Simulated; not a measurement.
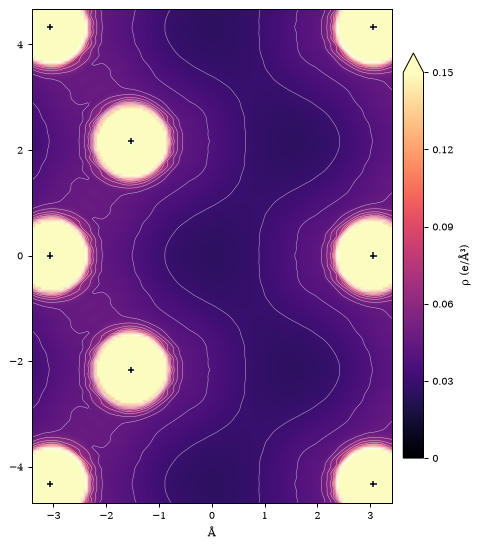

The valence electron density on a plane through atoms (crosses mark nuclei in the plane).

Computed with an electronic-structure code, DFT, PBEsol, plane waves (420 eV) with PAW, scalar-relativistic.

Candidates:
A. Li, a = 6.12 Å, b = 6.12 Å, c = 6.12 Å, α = 90.00°, β = 90.00°, γ = 90.00°. Space group Fd-3m; set up as Li, diamond; a generated structure, not necessarily the stable one; changed on purpose from its base cell (volume × 1.12).
B. In, a = 3.02 Å, b = 10.39 Å, c = 3.21 Å, α = 90.00°, β = 116.53°, γ = 90.00°. Space group C2/c; set up as In, beta-Sn type; a generated structure, not necessarily the stable one; changed on purpose from its base cell (volume × 0.88); computed pressure about 8 GPa in this cell.

Question: Which candidate gave the map?

Answer: Candidate A: Li on the (110) plane of the conventional cell, which holds Li. Li–Li (2.65 Å): ρ is about 0.05 e/Å³ halfway.

Time and hardware: of two timed runs behind this (PBEsol equation of state; inputs of 2 atoms), the shorter needed 0.48 s of wall time and the longer 8.4 s, on 2 threads (processor not recorded). The program was a development build.
